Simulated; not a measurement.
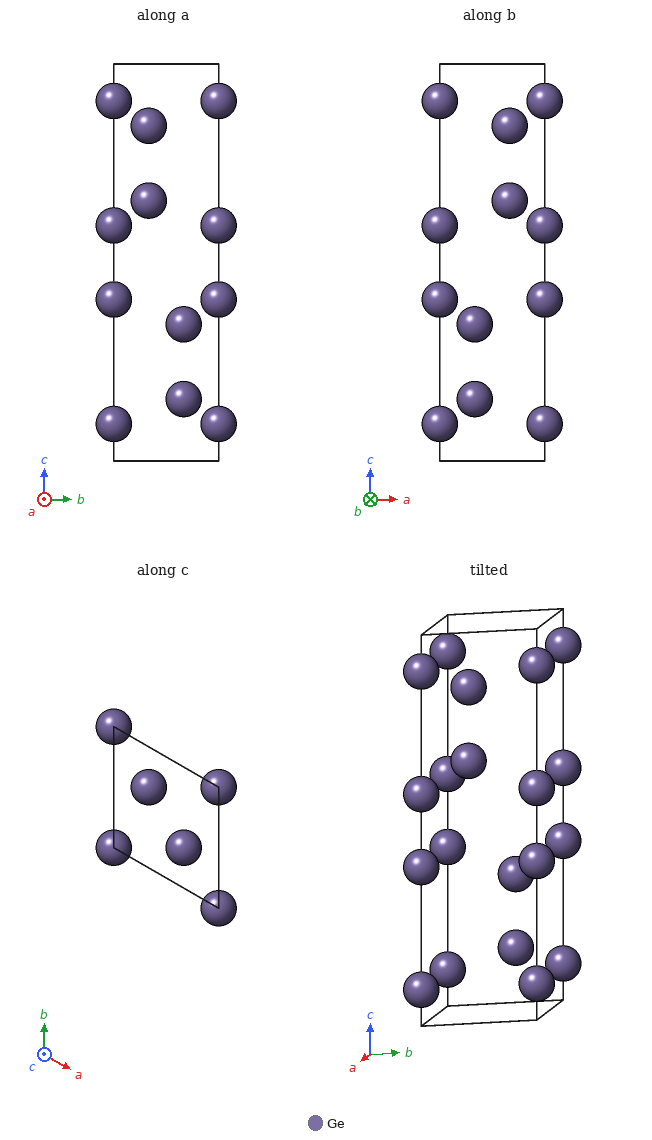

Crystal structure, spheres-only style, seen along the a axis, along the b axis, along the c axis and slightly off an axis. The frame is the conventional unit cell; atoms at its boundary are shown with their periodic copies.

Lattice parameters: a = 4.0046 Å, b = 4.0046 Å, c = 13.1336 Å, α = 90.000°, β = 90.000°, γ = 120.000°.

Write down what is shown as a CIF in P1 with every atom of the cell, with free fractional coordinates to two decimals.

Answer.
```cif
data_structure
_symmetry_space_group_name_H-M 'P 1'
_symmetry_Int_Tables_number 1
_cell_length_a 4.0046
_cell_length_b 4.0046
_cell_length_c 13.1336
_cell_angle_alpha 90.000
_cell_angle_beta 90.000
_cell_angle_gamma 120.000
_cell_volume 182.40
loop_
_atom_site_label
_atom_site_type_symbol
_atom_site_fract_x
_atom_site_fract_y
_atom_site_fract_z
_atom_site_occupancy
Ge1 Ge 0.00 0.00 0.91 1
Ge2 Ge 0.3333 0.6667 0.16 1
Ge3 Ge 0.00 0.00 0.41 1
Ge4 Ge 0.6667 0.3333 0.66 1
Ge5 Ge 0.00 0.00 0.09 1
Ge6 Ge 0.3333 0.6667 0.34 1
Ge7 Ge 0.00 0.00 0.59 1
Ge8 Ge 0.6667 0.3333 0.84 1
```

It goes back to a structure type filled with this element by a generator (whether the element takes this form wasn't checked). Earlier steps of the study may have refined or changed the cell and positions. It went into a calculation with the program.

The r2SCAN single point behind this (8 atoms in its input) took 16 s (wall time) on 4 threads of Arm Neoverse V1, with a peak memory of 1.2 GiB. Launch command: `dft run input.yaml --threads 4 --pin off --max-ram 7372MiB --backend cpu --events-out ev --progress --plain --runs-dir out`. The host was shared, so the time is rough. The program was a development build.
